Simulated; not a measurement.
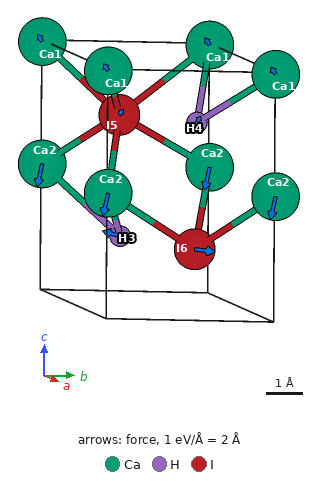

Starting geometry of a crystal of CaHI (built on the LiBC-194 type type) with the computed forces as blue arrows. Style: ball-and-stick. Shown: the cell of the calculation, reduced to other axes, slightly off an axis. Lengths and directions refer to the drawn axes.

Case: shaken.

Theory: DFT, PBEsol, plane waves, PAW. (plane-wave cutoff 420 eV; k-point mesh 6 × 6 × 4; occupations fermi dirac; smearing width 0.05 eV; no spin polarisation; cell and atoms relaxed; force threshold 0.01 eV/Å; at most 120 steps)

> Is this structure relaxed? If not, where do the atoms go?

It isn't relaxed: the largest force vector, on Ca2, is 0.35 eV/Å. The final displacements have little in common with the starting forces (cosine between the two patterns 0.19). The largest moves relative to the cell, 1.89 Å, are those of H3 and H4. H3 goes along [−1 −1 1]. Largest moves by element: H 1.89 Å, Ca 1.42 Å, I 1.35 Å. Cell: a 4.650 → 3.980 Å (−14.4 %), b 4.686 → 3.980 Å (−15.1 %), c 7.094 → 9.294 Å (+31.0 %), α 89.5° → 90.0°, β 89.0° → 90.0°, γ 60.6° → 60.0°. Volume −5.3 %. Some distances before and after: Ca2–I5 5.639 → 3.268 Å, Ca1–I6 5.614 → 3.268 Å, Ca2–I5 (another image) 3.181 → 5.149 Å, Ca1–I6 (another image) 3.278 → 5.150 Å. New bonds form: Ca1–H4 (3.21 → 2.30 Å), Ca1–I6 (another periodic image) (5.61 → 3.27 Å), Ca2–H3 (3.22 → 2.30 Å), Ca2–I5 (another periodic image) (5.64 → 3.27 Å). Bonds break: Ca1–I6 (3.28 → 5.15 Å), Ca2–I5 (3.18 → 5.15 Å). Bond angles that change, for instance: I5–Ca2–I6 86.1° → 138.8°, I5–Ca2–I6 86.7° → 138.8°, I5–Ca1–I6 88.1° → 138.8°. The space group (tolerance 0.01 Å) goes from P1 (No. 1) to P6_3/mmc (No. 194). The energy falls by 4.126 eV per cell of the calculation in 21 accepted moves (24 points after the start). The largest force component goes from 0.34 to 0.003 eV/Å. The pressure goes from −0.10 to 0.01 GPa. The line search rejected the trial step at point 17 of the run, counted from 0. At 2 points the geometry stayed and the basis and grid were re-selected for the new cell (energy shift of 76.0 meV per cell of the calculation at most each time).

Timing: the PBEsol relaxation behind this (6 atoms in its input) took 1.9 min on 2 threads of AMD EPYC 9R45 (Zen 5), with a peak memory of 0.69 GiB. Command: `dft run input.yaml --threads 2 --pin off --max-ram 2211MiB --backend cpu --events-out ev --progress --plain --runs-dir out`. The host was shared, so the time is rough. The program was a development build.
